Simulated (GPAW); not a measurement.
# Single-point calculation, with input and output: KYSe2

KYSe2 (R-3m, 4 atoms in the cell), computed with GLLB-SC model potential, plane waves, PAW (GPAW 26.7.0).

The structure was built on a prototype by a generator; it need not be a known phase. The run did not end well. The geometry comes from this level: r2SCAN. Figures and captions count atoms from 1; the log counts them from 0 in places.

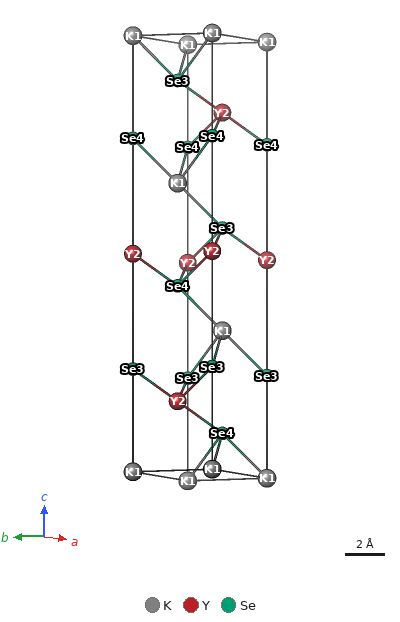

Figure 1. The structure (ball-and-stick view of the cell 3 times as large as that of the calculation, set on its symmetry axes, seen at an oblique angle; atoms are numbered from 1 in the order of the input). Near neighbours in the crystal (not all of them lie inside the picture): K has 6 Se at 3.30 Å; Y has 6 Se at 2.89 Å; Se has 3 K at 3.30 Å and 3 Y at 2.89 Å.

**Input file**
```python
import json
from ase import Atoms
from gpaw import GPAW, PW, FermiDirac

atoms = Atoms(['K', 'Y', 'Se', 'Se'],
              cell=[[2.100137, 1.212515, 7.610394], [-2.100137, 1.212515, 7.610394], [-0.0, -2.425029, 7.610394]],
              scaled_positions=[[1.0, -0.0, -0.0], [0.5, 0.5, 0.5], [0.235426, 0.235426, 0.235426], [0.764574, 0.764574, 0.764574]],
              pbc=True)
calc = GPAW(mode=PW(400), xc='GLLBSC', kpts={'size': (6, 6, 6), 'gamma': True},
            occupations=FermiDirac(0.02), maxiter=100, legacy_gpaw=True, txt='gpaw.txt')
atoms.calc = calc
res = {'energy': atoms.get_potential_energy(force_consistent=True)}
res['electrons'] = calc.get_number_of_electrons()
res['k'] = calc.get_ibz_k_points().tolist()
res['levels'] = [calc.get_eigenvalues(kpt=i).tolist() for i in range(len(res['k']))]
points = [[0.0, 0.0, 0.0], [0.5, 0.5, 0.5], [0.816411, 0.183589, 0.5], [0.5, -0.183589, 0.183589], [0.5, 0.0, 0.0], [0.341795, -0.341795, 0.0], [0.658205, 0.0, 0.341795], [0.5, 0.0, 0.5], [0.0, 0.5, 0.5]]
bands = calc.fixed_density(kpts=points, symmetry='off', nbands=round(res['electrons']) // 2 + 6, convergence={'bands': -2}, txt='bands.txt')
res['points'] = [bands.get_eigenvalues(kpt=i).tolist() for i in range(len(points))]
homo, lumo = bands.get_homo_lumo()
potential = calc.hamiltonian.xc.response.calculate_discontinuity_potential(homo, lumo)
res['discontinuity'] = bands.hamiltonian.xc.response.calculate_discontinuity(potential)
json.dump(res, open('results.json', 'w'))
print('free energy (eV):', round(res['energy'], 5))
```

Run on 1 thread of Arm Neoverse V1, 24 GiB of memory available, shared host.

Launch command:
```bash
python run.py
```

**What the program printed**
```
___ ___ ___ _ _ _
 |   |   |_  | | | |
 | | | | | . | | | |
 |__ |  _|___|_____|  26.7.0
 |___|_|

OpenMP: False

Versions:

Paths:

Git-hashes:

OMP_NUM_THREADS: 1

Input parameters:
  kpts: {gamma: True,
         size: (6, 6, 6)}
  maxiter: 100
  mode: {ecut: 400.0,
         name: pw}
  occupations: {fixmagmom: False,
                name: fermi-dirac,
                width: 0.02}
  xc: GLLBSC

System changes: positions, numbers, cell, pbc, initial_charges, initial_magmoms

Initialize ...

species:
  K:
    name:    Potassium
    id:
    Z:       19.0
    valence: 9
    core:    10
    charge:  0.0  # [|e|]
    compensation charges:
      type: gauss
      rc: 0.35  # [Å]
      lmax: 2
    cutoffs:
      filter: 1.91  # [Å]
      core: 1.27  # [Å]
    projectors
    | kind |    occ | energy [eV] | rcut [Å] |
    |------|--------|-------------|----------|
    |   3s |  2.000 |     -35.517 |    1.122 |
    |   4s |  1.000 |      -3.176 |    1.122 |
    |   3p |  6.000 |     -18.819 |    1.106 |
    |    p |        |       8.392 |    1.106 |
    |    d |        |       0.000 |    0.937 |

    Using partial waves for K as LCAO basis

  Y:
    name:    Yttrium
    id:
    Z:       39.0
    valence: 11
    core:    28
    charge:  0.0  # [|e|]
    compensation charges:
      type: gauss
      rc: 0.40  # [Å]
      lmax: 2
    cutoffs:
      filter: 2.39  # [Å]
      core: 1.70  # [Å]
    projectors
    | kind |    occ | energy [eV] | rcut [Å] |
    |------|--------|-------------|----------|
    |   4s |  2.000 |     -47.003 |    1.328 |
    |   5s |  2.000 |      -4.028 |    1.328 |
    |   4p |  6.000 |     -27.024 |    1.318 |
    |   5p |  0.000 |      -1.279 |    1.318 |
    |   4d |  1.000 |      -2.018 |    1.286 |
    |    d |        |      25.193 |    1.286 |

    Using partial waves for Y as LCAO basis

  Se:
    name:    Selenium
    id:
    Z:       34.0
    valence: 6
    core:    28
    charge:  0.0  # [|e|]
    compensation charges:
      type: gauss
      rc: 0.27  # [Å]
      lmax: 2
    cutoffs:
      filter: 1.77  # [Å]
      core: 2.61  # [Å]
    projectors
    | kind |    occ | energy [eV] | rcut [Å] |
    |------|--------|-------------|----------|
    |   4s |  2.000 |     -19.929 |    0.847 |
    |   4p |  4.000 |      -9.440 |    1.005 |
    |    s |        |       7.282 |    0.847 |
    |    p |        |      17.771 |    1.005 |
    |    d |        |       0.000 |    0.847 |

    Using partial waves for Se as LCAO basis

Reference energy: -240512.250024  # eV

Spin-paired calculation

Convergence criteria:
 Maximum [total energy] change in last 3 cyles: 0.0005 eV / valence electron
 Maximum integral of absolute [dens]ity change: 0.0001 electrons / valence electron
 Maximum integral of absolute [eigenst]ate change: 4e-08 eV^2 / valence electron
 Maximum number of scf [iter]ations: 100
 (Square brackets indicate name in SCF output, whereas a 'c' in
 the SCF output indicates the quantity has converged.)

Symmetries present (total): 4

  ( 1  0  0)  ( 0  1  0)  ( 0 -1  0)  (-1  0  0)
  ( 0  1  0)  ( 1  0  0)  (-1  0  0)  ( 0 -1  0)
  ( 0  0  1)  ( 0  0  1)  ( 0  0 -1)  ( 0  0 -1)

216 k-points: 6 x 6 x 6 Monkhorst-Pack grid + [1/12,1/12,1/12]
68 k-points in the irreducible part of the Brillouin zone
       k-points in crystal coordinates                weights
   0:     0.00000000    0.00000000    0.00000000          1/216
   1:     0.00000000    0.00000000    0.16666667          2/216
   2:     0.00000000    0.00000000    0.33333333          2/216
   3:     0.00000000    0.00000000    0.50000000          1/216
   4:     0.16666667   -0.16666667    0.00000000          2/216
   5:     0.16666667   -0.16666667    0.16666667          4/216
   6:     0.16666667   -0.16666667    0.33333333          4/216
   7:     0.16666667   -0.16666667    0.50000000          2/216
   8:     0.16666667    0.00000000   -0.33333333          4/216
   9:     0.16666667    0.00000000   -0.16666667          4/216
          ...
  67:     0.50000000    0.50000000    0.50000000          1/216

Wave functions: Plane wave expansion
  Cutoff energy: 400.000 eV
  Number of coefficients (min, max): 2077, 2138
  Pulay-stress correction: 0.000000 eV/Ang^3 (de/decut=0.000000)
  Using FFTW library
  ScaLapack parameters: grid=1x1, blocksize=None
  Wavefunction extrapolation:
    Improved wavefunction reuse through dual PAW basis

Occupation numbers: Fermi-Dirac:
  width: 0.0200  # eV

Eigensolver
   Davidson(niter=2)

Densities:
  Coarse grid: 40*40*40 grid
  Fine grid: 80*80*80 grid
  Total Charge: 0.000000

Density mixing:
  Method: separate
  Backend: msr1
  Linear mixing parameter: 0.05
  old densities: 10
  Width of damping distribution: 1.1
  Damping of long wavelength oscillations: 20

Hamiltonian:
  XC and Coulomb potentials evaluated on a 80*80*80 grid
  Using the GLLBSC Exchange-Correlation functional
  External potential:
    NoExternalPotential

XC parameters: GLLBSC functional being used consists of
  -----------------------------------------------------------------------
  | Weight | Module     | Description                                   |
  -----------------------------------------------------------------------
  |  1.000 | SCREENING  | GGA_X_PBE_SOL with 2 nearest neighbor stencil |
  |  1.000 | RESPONSE   | eps=0.0500 eV                                 |
  |  1.000 | XC         | GGA_C_PBE_SOL with 2 nearest neighbor stencil |
  -----------------------------------------------------------------------

Memory estimate:
  Process memory now: 136.92 MiB
  Calculator: 121.98 MiB
    Density: 25.84 MiB
      Arrays: 12.70 MiB
      Localized functions: 3.37 MiB
      Mixer: 9.77 MiB
    Hamiltonian: 8.39 MiB
      Arrays: 8.30 MiB
      XC: 0.00 MiB
      Poisson: 0.00 MiB
      vbar: 0.09 MiB
    Wavefunctions: 87.75 MiB
      Arrays psit_nG: 53.24 MiB
      Eigensolver: 1.03 MiB
      Projections: 1.42 MiB
      Projectors: 27.39 MiB
      PW-descriptor: 4.66 MiB

Total number of cores used: 1

Number of atoms: 4
Number of atomic orbitals: 26
Number of bands in calculation: 24
Number of valence electrons: 32
Bands to converge: occupied

... initialized

Initializing position-dependent things.

Density initialized from atomic densities
Creating initial wave functions:
  24 bands from LCAO basis set

       Se

       Y

             K

       Se

Atomic positions and initial magnetic moments

Positions:
   0 K      2.100137    1.212515    7.610394    ( 0.0000,  0.0000,  0.0000)
   1 Y      0.000000    0.000001   11.415591    ( 0.0000,  0.0000,  0.0000)
   2 Se     0.000000    0.000000    5.375054    ( 0.0000,  0.0000,  0.0000)
   3 Se     0.000000    0.000001   17.456128    ( 0.0000,  0.0000,  0.0000)

Unit cell:
           periodic     x           y           z      points  spacing
  1. axis:    yes    2.100137    1.212515    7.610394    40     0.0898
  2. axis:    yes   -2.100137    1.212515    7.610394    40     0.0898
  3. axis:    yes   -0.000000   -2.425029    7.610394    40     0.0898

  Lengths:   7.987419   7.987419   7.987419
  Angles:   30.488051  30.488051  30.488051

Effective grid spacing dv^(1/3) = 0.1220

iter:   1   -25.487232
iter:   2   -24.418366   -0.96  -1.03
iter:   3   -22.346966   -0.97  -1.04
iter:   4   -21.554799   -1.89  -1.08
iter:   5   -21.363250   -2.14  -1.23
iter:   6   -21.065915   -1.98  -1.49
iter:   7   -20.979511   -3.25  -2.21
iter:   8   -20.970275   -4.43  -2.29
iter:   9   -20.976883c  -4.38  -2.56
iter:  10   -20.972893c  -5.26  -3.38
iter:  11   -20.970563c  -6.49  -3.94
iter:  12   -20.971200c  -7.05  -4.12c
```

**What the run reported**

```csv
quantity,value
outcome,stopped at the time limit
space group (tolerance 0.01 Å),R-3m (166)
wall time,4 min
peak memory,0.36 GiB
```

The run was cut off by its time limit, so the output is incomplete.
